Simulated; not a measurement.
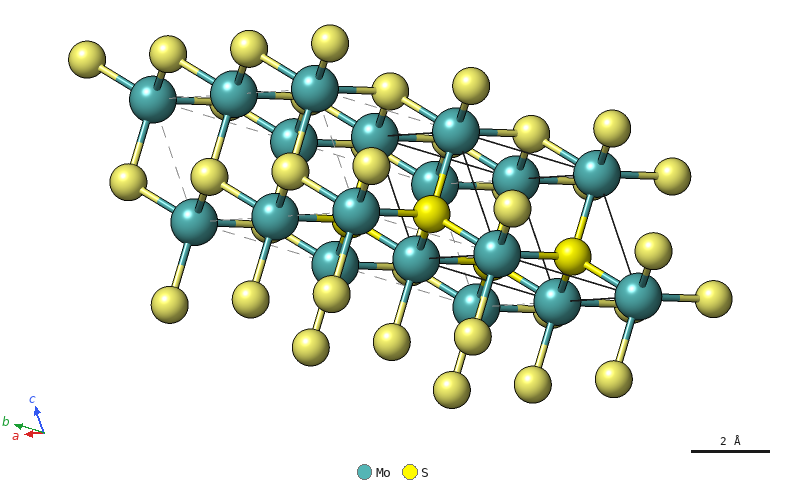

Ball-and-stick drawing of the structure, looking from a general direction. One simulation cell is drawn solid; the view covers 2×2×1 cells. Bonded atoms from the next cells complete the picture, in fainter colours.

Input deck:
```yaml
crystal:
  lattice:
    - [0.0267765361, 2.6776536121, 2.6776536121]
    - [2.7044301482, 0.0, 2.7044301482]
    - [2.6776536121, 2.6776536121, 0.0267765361]
  atoms:
    - { symbol: Mo, position: [0.0, 0.0, 0.0], spin: 0.9 }
    - { symbol: S, position: [0.25, 0.25, 0.25] }
basis:
  ecutwfc: 500
  ecutrho_ratio: 4
kpoints:
  mp_grid: { grid: [12, 12, 12] }
hamiltonian:
  xc: r2scan
scf:
  occupations: { method: gaussian, width: 0.05 }
output:
  forces: true
  stress: true
  eigenvalues: true
  populations: true
magnetization:
  spin_polarized: true
```
Run as:
```sh
dft run input.yaml --threads 2 --pin off --max-ram 2662MiB --backend cpu --events-out ev --progress --plain --runs-dir out
```

Electronic-structure method: DFT r2SCAN, scalar-relativistic, plane waves, PAW. Parameters: an energy cutoff of 500 eV, the zone sampled with 12×12×12 points, Gaussian smearing of 0.05 eV, collinear spins.

Does it come out as a metal, or with a gap?

Answer. No gap: in this calculation bands cross the Fermi level.

Would the cell expand or shrink if it could?

Answer. The computed pressure is 0.2 GPa (compressed: it would expand). The stress isn't hydrostatic: its largest component is 2.0 GPa in size.

Does magnetism appear?

Answer. Yes: the net moment is 1.2 μB and the absolute magnetisation 1.3 μB for the cell drawn.

The structure was taken from a structure type filled with these elements by a generator (whether the compound takes this form wasn't checked). The cell was then strained or its atoms displaced on purpose. It was the input of a calculation with the program.

Run time: the r2SCAN single point behind this (2 atoms in its input) took 53 s (wall time) on 2 threads of Arm Neoverse V2, with a peak memory of 0.8 GiB. The host was shared with other jobs. The program was a development build.
